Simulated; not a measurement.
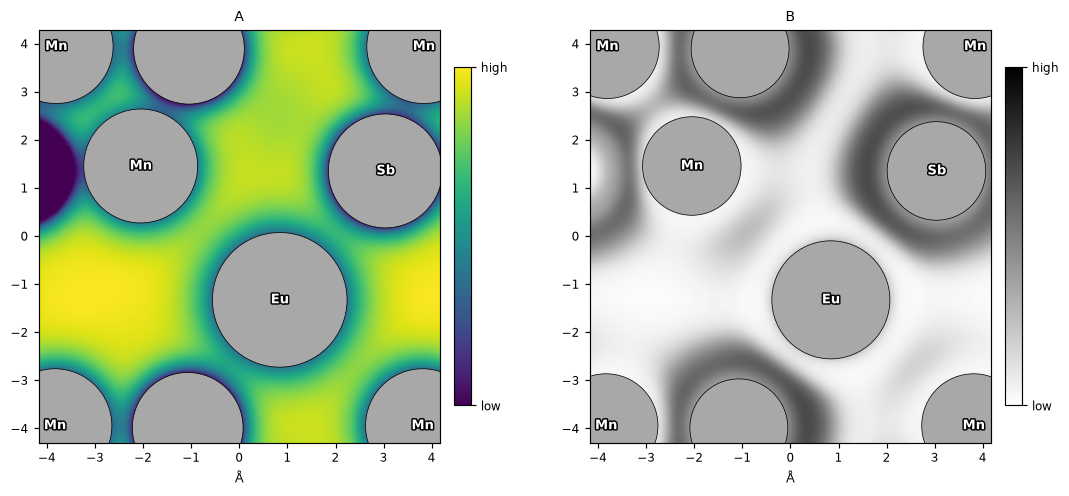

EuMn₂Sb₂: 2 fields on the (110) plane of the conventional cell, with unlabelled colour scales. Grey discs cover the atomic cores.

Space group P1; a generated structure, not necessarily the stable one; not relaxed (largest force 1.4 eV/Å); no Hubbard U on the f states.

Method: DFT, PAW plane waves, r2SCAN, spin-orbit.

**Which field does each panel show? The fields are: electron localisation function and electrostatic potential energy of an electron.**

Panel A: electrostatic potential energy of an electron (low next to the atoms, rising into the space between them). Panel B: electron localisation function. From the grid: Mn–Sb (2.71 Å): the ELF reaches about 0.60 near the midpoint.

Run time: the run behind this (5 atoms in its input) took 4.7 min on 2 threads (processor not recorded). The program was a development build.
